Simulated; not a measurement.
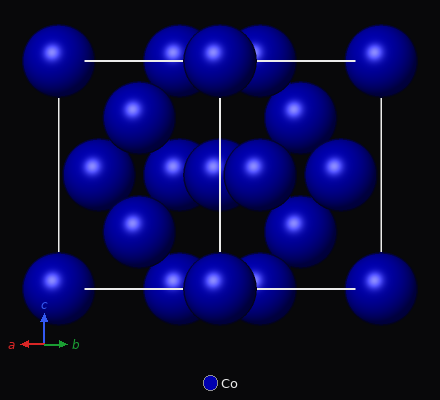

Co (Pm-3n, No. 223): the input geometry of an electronic-structure calculation (not necessarily at equilibrium); the starting structure was generated, so it need not be a known form of this composition.

```cif
data_structure
_symmetry_space_group_name_H-M 'Pm-3n'
_symmetry_Int_Tables_number 223
_cell_length_a 4.5103
_cell_length_b 4.5103
_cell_length_c 4.5103
_cell_angle_alpha 90.000
_cell_angle_beta 90.000
_cell_angle_gamma 90.000
_cell_volume 91.75
loop_
_atom_site_label
_atom_site_type_symbol
_atom_site_symmetry_multiplicity
_atom_site_Wyckoff_symbol
_atom_site_fract_x
_atom_site_fract_y
_atom_site_fract_z
_atom_site_occupancy
Co1 Co 2 a 0.00000 0.00000 0.00000 1
Co2 Co 6 c 0.25000 0.00000 0.50000 1
```

What will a Z-contrast image along [110] show? Simulation: incoherent imaging, intensity Z^1.6 per atom, probe width 0.50 Å, thin sample. The display is stretched by a gamma of 0.8; percentages refer to the linear signal. Shot noise was added.

The columns repeat on a rectangular net of 2.26 × 3.19 Å (plane group p2mm). All columns are alike (Co). The shortest distance between visible columns is 0.80 Å in projection. Along the beam the structure repeats every 6.38 Å (by the cell; the image doesn't show it).

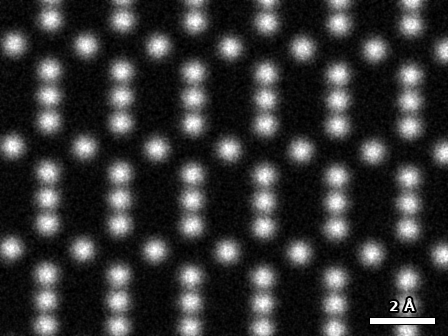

The simulated image.

Timing: the calculation behind this (8 atoms in its input) took 15 s of wall time on 4 threads of Arm Neoverse V2, with a peak memory of 0.78 GiB. Command: `dft run input.yaml --threads 4 --pin off --max-ram 8192MiB --backend cpu --events-out ev --progress --plain --runs-dir out`. The host was shared with other jobs. The program was a development build.
